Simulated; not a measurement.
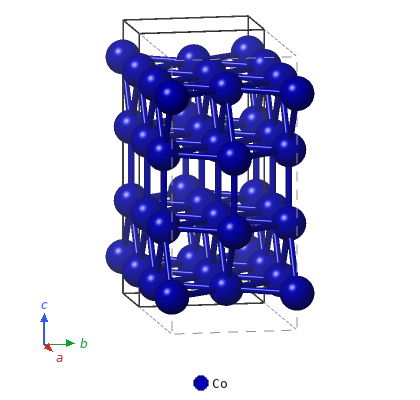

Co, space group Fmmm (No. 69), a = 2.633 Å, b = 4.008 Å, c = 8.707 Å, α = 90.00°, β = 90.00°, γ = 90.00°. Origin: the geometry relaxed with DFT r2SCAN, scalar-relativistic, plane waves, PAW; the starting structure was generated, so it need not be a known form of this composition. Forms under 0.4 % of the area are left out.

Which faces does the BFDH rule predict for this crystal?

Answer. The forms computed, by share of the surface:

```
 form  faces  d (Å)  share of area (%)
{002}      2  4.354               47.4
{111}      8  2.133               38.9
{020}      2  2.004               13.7
```

Widths along a, b and c stand as 1.00 : 0.86 : 0.40.

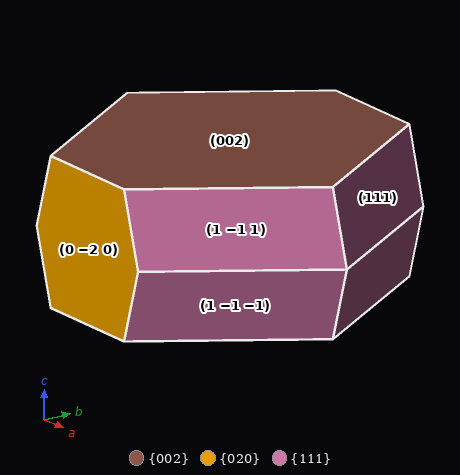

The computed shape, faces indexed. The rule is geometric and ignores bonding and growth conditions.

The r2SCAN cell relaxation behind this (2 atoms in its input) took 12 min (wall time) on 4 threads (processor not recorded). The program was a development build.
